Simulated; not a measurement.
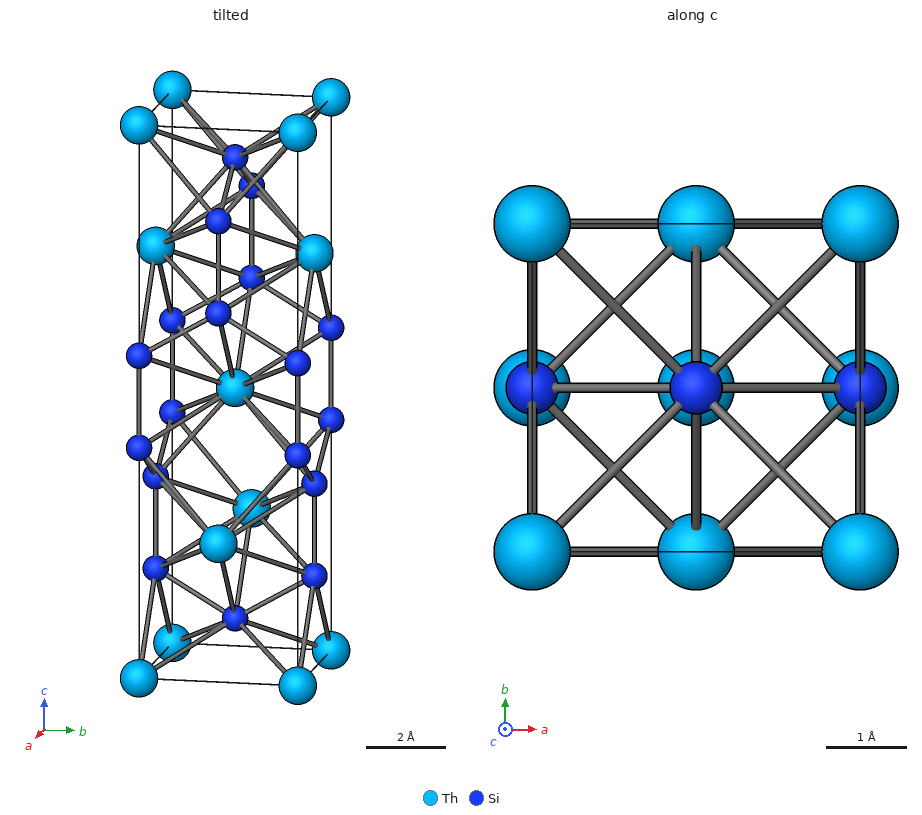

The figure gives a ball-and-stick picture of the atoms, viewed slightly off an axis and along the c axis. One conventional unit cell is framed, with atoms on its boundary repeated.

ThSi₂, space group I4_1/amd (No. 141), a = 4.132 Å, b = 4.132 Å, c = 14.454 Å, α = 90.00°, β = 90.00°, γ = 90.00°. Origin of the cell: a structure type known for this compound. Earlier steps of the study, as a rule a relaxation of our own, may have changed the cell and positions, so they can lie some per cent off the listed ones. It went into a calculation with the program.

This one geometry was computed with an electronic-structure code (DFT, plane waves, PAW) at five levels of theory: PBEsol, r2SCAN, PBE with spin-orbit coupling, LDA and PBE.

**Which level gives the highest pressure at this volume, and what does that say about its equilibrium volume?**

Highest: r2SCAN (-0.2 GPa), PBE with spin-orbit coupling (-0.3 GPa) and PBE (0.0 GPa), which points to the largest equilibrium volume. Lowest, with the smallest volume: LDA (-4.8 GPa). Levels within 0.5 GPa of each other can't be told apart.

**How does the band gap change with the level of theory?**

All levels give a metal.

**Collect the results in a table.**

| level | cutoff (eV) | k-mesh of the run's cell | gap (eV) | pressure (GPa) |
| --- | --- | --- | --- | --- |
| PBEsol | 420 | 10×10×10 | metal | -3.1 |
| r2SCAN | 500 | 10×10×10 | metal | -0.2 |
| PBE with spin-orbit coupling | 420 | 10×10×10 | metal | -0.3 |
| LDA | 420 | 10×10×10 | metal | -4.8 |
| PBE | 420 | 10×10×10 | metal | 0.0 |

Gaps are taken on the k-mesh, the band path or extra points of each run.

Wall times with 6 atoms in the input: PBEsol single point, 7.7 s; LDA single point, 7.8 s; r2SCAN single point, 19 s; PBE single point, 47 s; PBE single point with spin-orbit coupling, 74 s. They ran on 4 threads of Arm Neoverse V1. Launch command: `dft run input.yaml --threads 4 --pin off --max-ram 8192MiB --backend cpu --events-out ev --progress --plain --runs-dir out`. The times give a sense of scale, and aren't a controlled comparison. The hosts were shared with other jobs. The program was a development build.
